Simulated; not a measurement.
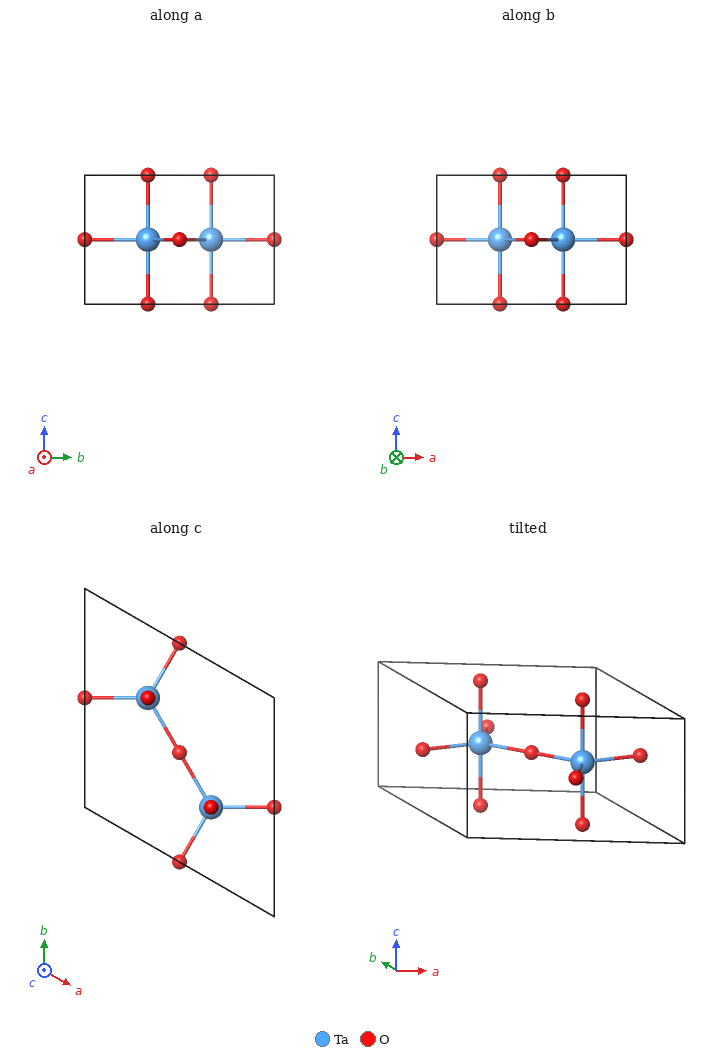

View along the a axis, along the b axis, along the c axis and slightly off an axis, drawn as a ball-and-stick model. The edges of the conventional unit cell are marked.

Lattice parameters: a = 6.619 Å, b = 6.619 Å, c = 3.901 Å, α = 90.00°, β = 90.00°, γ = 120.00°. Put a along x and b in the xy plane.

Write the structure as a POSCAR file.

```
Ta O
1.0
     6.619    0.000    0.000
    -3.310    5.733    0.000
     0.000    0.000    3.901
Ta O
2 5
Direct
  0.3333 0.6667 0.5000
  0.6667 0.3333 0.5000
  0.3333 0.6667 0.0000
  0.0000 0.5000 0.5000
  0.5000 0.5000 0.5000
  0.5000 0.0000 0.5000
  0.6667 0.3333 0.0000
```

It goes back to a structure type filled with these elements by a generator (whether the compound takes this form wasn't checked). Relaxation method: DFT PBE, scalar-relativistic, plane waves, PAW.

The PBE cell relaxation behind this (7 atoms in its input) needed 6 s (wall time) on 4 threads of Arm Neoverse V1, with a peak memory of 0.53 GiB. The host was shared with other jobs. The program was a development build.
